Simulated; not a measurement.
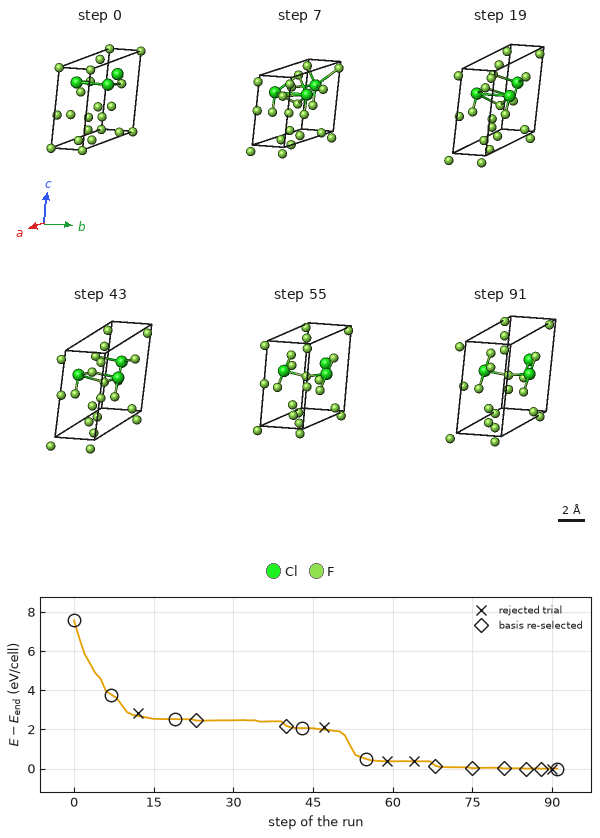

Frames of a relaxation of solid ClF5 (built on the LiMg5-8 type type), marked on the history of the run. The picture is a ball-and-stick view of the conventional cell (2 times the calculation's cell), seen slightly off an axis. Lengths and directions refer to the drawn axes.

Computed with an electronic-structure code, DFT, PBEsol, plane waves, PAW. Set-up: plane-wave cutoff 420 eV; k-point mesh 8 × 8 × 4; occupations fermi dirac; smearing width 0.03 eV; no spin polarisation; cell and atoms relaxed; force threshold 0.01 eV/Å; at most 120 steps.

Describe the path.

The run was cut off at its time limit before the program reported convergence, but its last step already meets the force threshold: the largest component is 0.0017 eV/Å against 0.01 eV/Å. The pressure is within 0.01 GPa of its target. The Cl atom moves most relative to the cell: 1.42 Å along [−2 0 −3]. Largest moves by element: Cl 1.42 Å, F 1.23 Å. Cell: a 9.872 → 8.853 Å (−10.3 %), b 2.701 → 3.858 Å (+42.8 %), c 6.409 → 7.307 Å (+14.0 %), β 104.6° → 109.1°. Volume +42.6 %. Among the contacts that change: F–F 2.652 → 1.402 Å, Cl–Cl 2.701 → 3.858 Å, Cl–F 2.694 → 1.714 Å, Cl–F 2.665 → 1.712 Å. New near contacts form: Cl–F (2.67 → 1.71 Å), Cl–F (2.67 → 1.97 Å). The space group stays Cm (No. 8). The energy falls by 7.567 eV per cell of the calculation in 79 accepted moves (91 points after the start). The largest force component goes from 0.58 to 0.0017 eV/Å. The pressure goes from −10.39 to 0.00 GPa. The line search rejected the trial steps at points 12, 47, 59, 64, 90 of the run, counted from 0. The SCF was repeated 7 times at an unchanged geometry on a basis and grid sized afresh for the cell, which shifted the energy by 0.232 eV per cell of the calculation at most. Energy changes below include the shifts from bases selected anew. From step 0 to 7: an F atom moves most (0.54 Å), volume −14.2 %, energy −3.785 eV per cell of the calculation. From step 7 to 19: an F atom moves most (0.52 Å), volume +21.3 %, energy −1.258 eV per cell of the calculation. From step 19 to 43: an F atom moves most (0.36 Å), volume +15.7 %, energy −0.457 eV per cell of the calculation. From step 43 to 55: the Cl atom moves most (0.83 Å), volume −2.7 %, energy −1.577 eV per cell of the calculation. From step 55 to 91: F atoms move most (0.63 Å), volume +21.6 %, energy −0.490 eV per cell of the calculation.

Cost: the PBEsol relaxation behind this (6 atoms in its input) was stopped at its time limit after 9.2 min of wall time on 2 threads of Intel Xeon Platinum 8488C (Sapphire Rapids), with a peak memory of 0.54 GiB. Launch command: `dft run input.yaml --threads 2 --pin off --max-ram 2211MiB --backend cpu --events-out ev --progress --plain --runs-dir out`. The host was shared, so the time is rough. The program was a development build.
